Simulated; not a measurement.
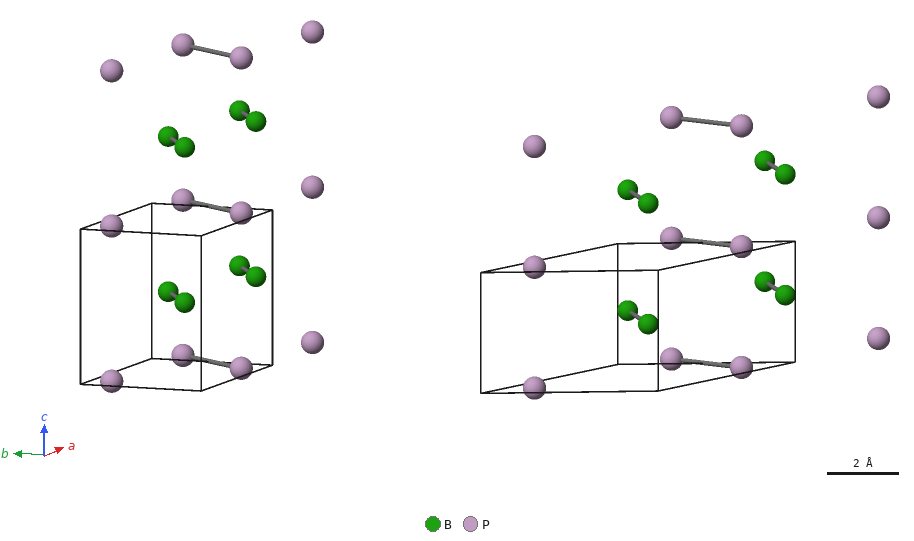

Two geometries of crystalline BP (built on the random type) (coarse preliminary run), drawn at one scale. One is the start of a relaxation, the other its converged end. A ball-and-stick model of the cell of the calculation, repeated 2 × 1 × 2 with one cell outlined, seen from a free direction.

All numbers below come from DFT PBE, scalar-relativistic, plane waves, PAW. Settings: plane-wave cutoff 420 eV; k-point mesh 6 × 6 × 4; occupations gaussian; smearing width 0.1 eV; no spin polarisation; cell and atoms relaxed; force threshold 0.04 eV/Å; at most 70 steps.

Which of the two is the end point?

The right one is the relaxed one. Case: random cell with space group Cmmm (No. 65). The energy falls by 6.532 eV per cell of the calculation in 22 accepted moves (26 points after the start). The largest force component goes from 15 to 0.0029 eV/Å. Pressure: 22.51 GPa at the start and 0.00 GPa at the end. The line search rejected the trial step at point 19 of the run, counted from 0. At 3 points the geometry stayed and the basis and grid were re-selected for the new cell (energy shift of 0.148 eV per cell of the calculation at most each time). The largest moves relative to the cell, 0.28 Å, are those of B atoms. Largest moves by element: B 0.28 Å, P 0.08 Å. The drawn cell changes as follows: a = b 3.522 → 5.068 Å (+43.9 %), c 4.581 → 3.565 Å (−22.2 %), γ 113.0° → 143.5°; the volume changes by +4.1 %. Some distances before and after: P–P 1.908 → 3.287 Å, B–B 2.591 → 1.563 Å, B–B 1.296 → 1.611 Å. New near contacts form: B–B (2.59 → 1.56 Å). Near contacts open: P–P (1.91 → 3.29 Å). Among the angles between lasting bonds that change: P–P–P 124.2° → 92.2°. The space group stays Cmmm (No. 65).

The PBE cell relaxation behind this (4 atoms in its input) took 55 s (wall time) on one thread of Arm Neoverse V1, with a peak memory of 0.33 GiB. Command: `dft run input.yaml --threads 1 --pin off --max-ram 2560MiB --backend cpu --events-out ev --progress --plain --runs-dir out`. The host was shared with other jobs. The program was a development build.
